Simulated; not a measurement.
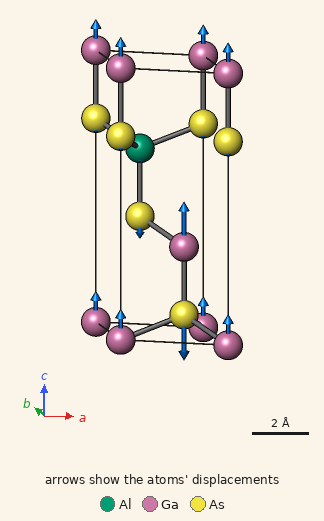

One vibrational mode of a crystal of AlGa2As3 (a generated structure) at the zone centre. Displacements are drawn as blue arrows; their common scale and sign are arbitrary. Style: ball-and-stick. Shown: the cell of the calculation, slightly off an axis.

All numbers below come from an electronic-structure code, DFT PBE, scalar-relativistic, plane waves, PAW. (plane-wave cutoff 420 eV; k-point mesh 12 × 12 × 4; occupations fixed; no spin polarisation)

Frequencies are those without the non-analytic (LO–TO) term.

Question: Describe the mode and give its frequency.

Answer: This is the A₁ mode at 251 cm⁻¹, optical level 8 of 10, counted from below, infrared- and Raman-active by symmetry. The As (1c) and As (1b) and As (1a) and Al sublattices move against the Ga (1c) and Ga (1a) sublattices, along c; it stretches short As–Ga bonds (2.48 Å); the kinetic energy is shared as Ga 52 %, As 48 %. Its infrared intensity is 5 (D/Å)²/amu.

Timing: the PBE phonon run behind this took 22 min of wall time on 4 threads of Arm Neoverse V1, with a peak memory of 4.1 GiB. Launch command: `dft run input.yaml --threads 4 --pin off --max-ram 8192MiB --backend cpu --events-out ev --progress --plain --runs-dir out`. The host was shared, and the program was a development build.
